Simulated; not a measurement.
Input of the run:

```
crystal:
  lattice:
    - [4.62859246, 0.0, 0.0]
    - [0.0, 4.62859246, 0.0]
    - [0.0, 0.0, 3.2611841]
  atoms:
    - { symbol: Ni, position: [0.0, 0.0, 0.0] }
    - { symbol: Ni, position: [0.5, 0.5, 0.5] }
    - { symbol: F, position: [0.3, 0.3, 0.0] }
    - { symbol: F, position: [0.2, 0.8, 0.5] }
    - { symbol: F, position: [0.7, 0.7, 0.0] }
    - { symbol: F, position: [0.8, 0.2, 0.5] }
  symmetry: { tolerance: 0.0003 }
kpoints:
  mp_grid: { grid: [7, 7, 10], shift: [0, 0, 0] }
  band_path:
    path:
      - [0.0, 0.0, 0.0]
      - [0.0, 0.5, 0.0]
      - [0.5, 0.5, 0.0]
      - [0.0, 0.0, 0.0]
      - [0.0, 0.0, 0.5]
      - [0.0, 0.5, 0.5]
      - [0.5, 0.5, 0.5]
      - [0.0, 0.0, 0.5]
      - [0.0, 0.5, 0.0]
      - [0.0, 0.5, 0.5]
      - [0.5, 0.5, 0.0]
    npoints: 6
magnetization:
  spin_polarized: false
scf:
  occupations: { method: gaussian, width: 0.1151 }
  lower_state_search: "off"
  max_iter: 200
hamiltonian:
  pseudopotentials: { kind: paw }
  xc: r2scan
basis:
  ecutwfc: 500
  fft_grid_basis: typed
output:
  forces: true
  stress: true
  eigenvalues: true
  bader: true
  populations: true
  elf: true
  write_potential: true
  volumetric_format: npy
  dos:
    e_range: [-12, 8]
    de: 0.05
    projected: { site_lists: { F: [F], Ni: [Ni] } }
checkpoint:
  read: saved_state
```

Predict the main features of the band structure. The path is Γ–X–M–Γ–Z–R–A–Z–X–R–M.

A metal: bands cross the Fermi level along this path. The last band that the electron count would fill rises to 0.21 eV above the Fermi level at Γ, leaving holes there, and the next band dips to 0.22 eV below it between Γ and Z, holding electrons: an overlap of 0.43 eV. At M the nearest levels lie 0.22 eV below and 0.21 eV above the Fermi level.

The run has no spin polarisation, so a magnetic state may lie lower. The structure was built from a prototype or by substitution, so it need not be a known phase. The cell is at −10 GPa in this functional.

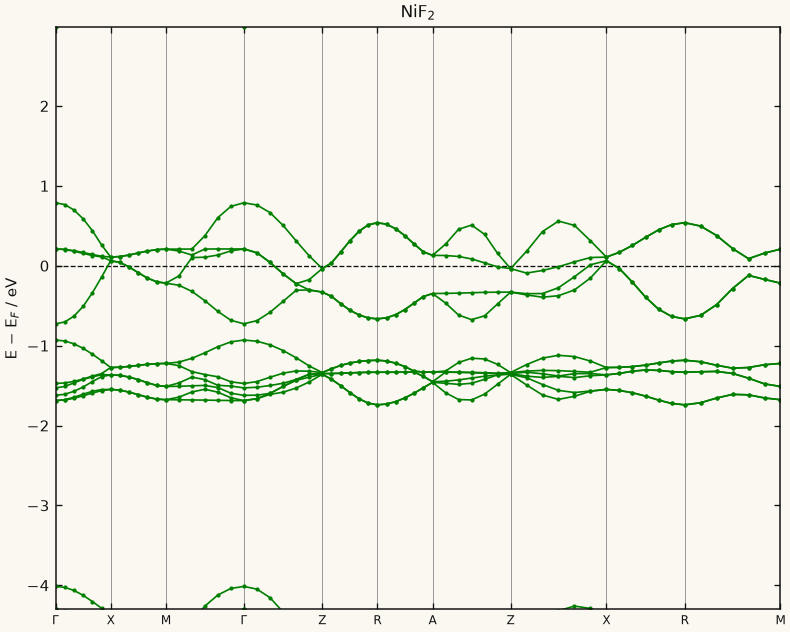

Band structure. Energies are counted from the Fermi level. The path runs straight from each named point to the next. The path has few k points, so lines between them are rough.

Simulated data, not a measurement (program: the program).

The run behind this (6 atoms in its input) needed 70 s (wall time) on one thread (processor not recorded). The program was a development build.
